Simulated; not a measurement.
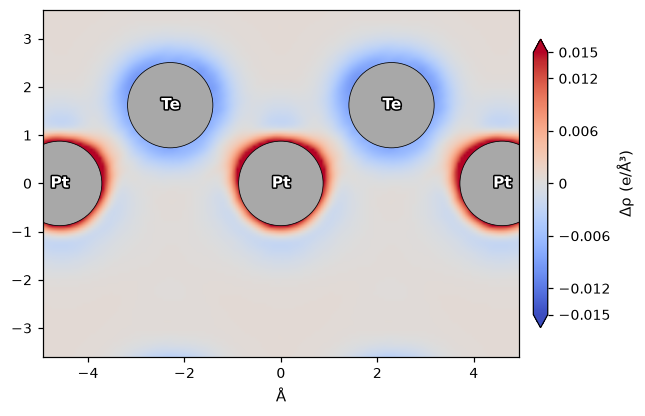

TePt. Difference of the valence pseudo-densities of two functionals at the same geometry, on the (011̄) plane of the calculation cell: r2SCAN50 less r2SCANH.

Space group F-43m; a generated structure, not necessarily the stable one; built by placing these elements on a known structure type.

Both computed with an electronic-structure code (plane waves, PAW), on the same k-point mesh. Grey discs cover the atomic cores.

```
Pt Te
1.0
     0.00000    3.24504    3.24504
     3.24504    0.00000    3.24504
     3.24504    3.24504    0.00000
Pt Te
1 1
Direct
  0.00000 0.00000 0.00000
  0.25000 0.25000 0.25000
```

Question: Where does the change of functional move the electrons?

Answer: Against r2SCANH, r2SCAN50 gives more density around Pt (+0.006 e/Å³ on average at 1.0 Å from the nucleus) and less density around Te (−0.007 e/Å³ on average at 1.0 Å from the nucleus).

Wall times with 2 atoms in the input: r2SCANh single point, 13 s; r2SCAN50 single point, 26 s. They ran on one NVIDIA H100 GPU, with 2 threads of AMD EPYC 7R13 (Zen 3). This isn't a like-for-like benchmark. The hosts were shared, and the program was a development build.
